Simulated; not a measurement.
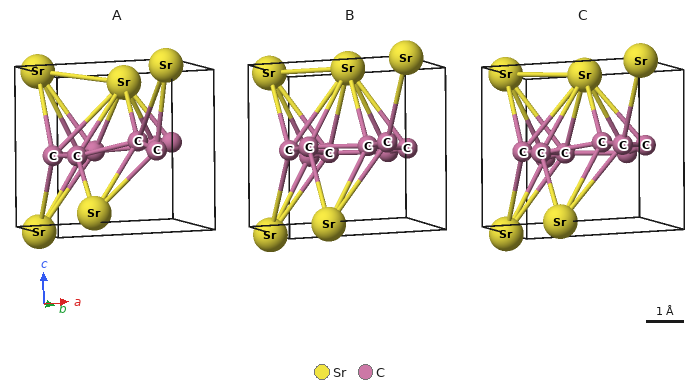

3 geometries from one relaxation of crystalline SrC₂ (built on the ZrS2-164 type type), in shuffled order. A ball-and-stick model of the cell of the calculation, seen from a free direction.

Case: shaken.

Level of theory: DFT, PBEsol, plane waves, PAW. Settings: plane-wave cutoff 420 eV; k-point mesh 6 × 6 × 4; occupations fermi dirac; smearing width 0.05 eV; no spin polarisation; cell and atoms relaxed; force threshold 0.01 eV/Å; at most 120 steps.

Question: Order the frames from highest to lowest energy.

Answer: A, C, B. They are steps 0, 2, 8, at +7.386 eV per cell of the calculation, +0.574 eV per cell of the calculation relative to the last. The energy falls by 7.386 eV per cell of the calculation in 6 accepted moves (8 points after the start). Largest force component: 7.2 eV/Å at the start, 0.00014 eV/Å at the end. Pressure: 25.21 GPa at the start and 0.00 GPa at the end. The SCF was repeated twice at an unchanged geometry on a basis and grid sized afresh for the cell, which shifted the energy by 3.0 meV per cell of the calculation at most. The atom that moves furthest relative to the cell is a Sr atom (0.41 Å along [−1 −1 2]). Largest moves by element: Sr 0.41 Å, C 0.38 Å. Cell: a 5.638 → 5.669 Å (+0.6 %), b 5.672 → 5.669 Å (0.0 %), c 4.368 → 4.413 Å (+1.0 %), α 89.4° → 90.0°, β 90.7° → 90.0°, γ 119.2° → 120.0°. Volume +0.7 %. Near-neighbour distances that change, for instance: C–Sr 2.090 → 2.747 Å, C–Sr 3.291 → 3.947 Å, C–Sr 3.275 → 2.747 Å, C–Sr 2.255 → 2.747 Å. The space group (tolerance 0.01 Å) goes from P1 (No. 1) to P6/mmm (No. 191). Cost: 12 s on 1 × NVIDIA H100 80GB HBM3 with 2 threads of AMD EPYC 7R13 Processor (Zen 3) (shared host), peak memory 1.1 GiB.
